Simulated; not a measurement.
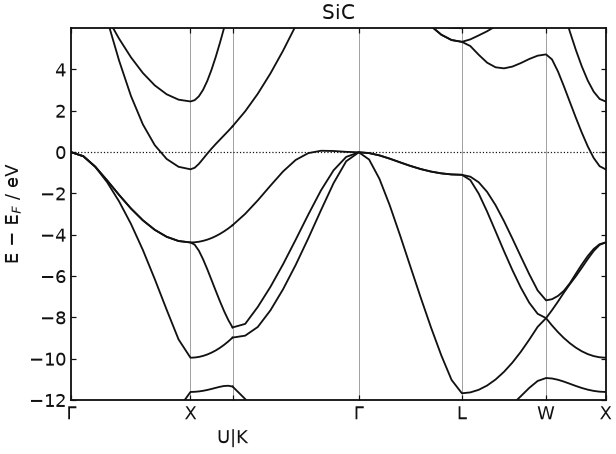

Band structure. Energies are counted from the Fermi level.

Q: What lattice type does the k path imply?

A: A face-centred cubic lattice: the path Γ–X–U|K–Γ–L–W–X runs through the special points of its Brillouin zone.

The material is rocksalt SiC, space group Fm-3m (No. 225), 2 atoms in the primitive cell, relaxed with r2SCAN; cubic a = 4.028 Å.

Method: PBE, built-in PAW set, no spin polarisation, no spin-orbit coupling, 10×10×10 k mesh, 420 eV cutoff, Fermi-Dirac smearing of 0.02 eV.

Q: Does this material conduct, going by its bands?

A: A metal: bands cross the Fermi level along this path.

The k mesh is thin for a metal, so its Fermi level is uncertain. The cell is at 5 GPa in this functional. The usual form of SiC is one of its tetrahedral polytypes (6H, 4H, 3C). Bands are joined in order of energy, so crossings between the computed points show as kinks or gaps.

The PBE band structure behind this (2 atoms in its input) took 0.6 s on 2 threads of Arm Neoverse V1, with a peak memory of 0.25 GiB. The host was shared, so the time is rough. The program was a development build.
